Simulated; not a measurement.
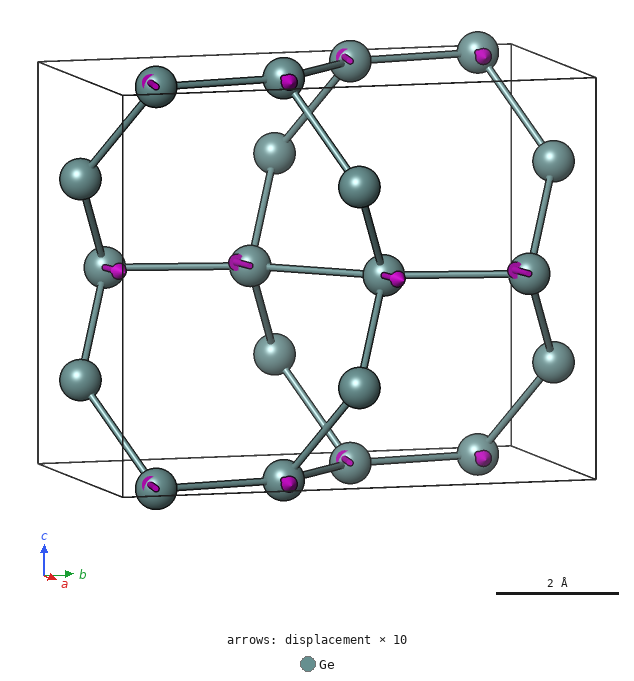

A relaxation of a crystal of Ge (a generated structure, set up in Cccm) (coarse preliminary run). The starting structure is drawn; purple arrows show the displacements (the part carried along by the change of the cell is left out), magnified 10 times.

The picture is a ball-and-stick view of the conventional cell (2 times the calculation's cell), seen slightly off an axis. Lengths and directions refer to the drawn axes.

All numbers below come from DFT PBE, scalar-relativistic, plane waves, PAW. Set-up: plane-wave cutoff 420 eV; k-point mesh 4 × 4 × 4; occupations gaussian; smearing width 0.1 eV; no spin polarisation; cell and atoms relaxed; force threshold 0.04 eV/Å; at most 70 steps.

**What happened in the run?**

The largest moves relative to the cell, 0.081 Å, are those of Ge atoms. The volume changes by +22.5 %, with a 4.741 → 4.699 Å (−0.9 %), b 8.153 → 8.948 Å (+9.7 %), c 6.670 → 7.508 Å (+12.6 %). Some distances before and after: Ge–Ge 2.546 → 2.780 Å, Ge–Ge 2.404 → 2.581 Å, Ge–Ge 2.363 → 2.498 Å. Bond angles that change, for instance: Ge–Ge–Ge 105.2° → 115.0°, Ge–Ge–Ge 90.2° → 82.6°, Ge–Ge–Ge 89.8° → 97.4°. The space group stays Cccm (No. 66). The energy falls by 1.198 eV per cell of the calculation in 5 accepted moves (9 points after the start). The largest force component goes from 0.57 to 0.0065 eV/Å. Pressure: 13.65 GPa at the start and 0.06 GPa at the end. The line search rejected the trial steps at points 4, 7 of the run, counted from 0. At 2 points the geometry stayed and the basis and grid were re-selected for the new cell (energy shift of 29.6 meV per cell of the calculation at most each time).

The PBE cell relaxation behind this (6 atoms in its input) took 67 s on one thread of Intel Xeon Platinum 8488C (Sapphire Rapids), with a peak memory of 0.5 GiB. The command was `dft run input.yaml --threads 1 --pin off --max-ram 2560MiB --backend cpu --events-out ev --progress --plain --runs-dir out`. The host was shared with other jobs. The program was a development build.
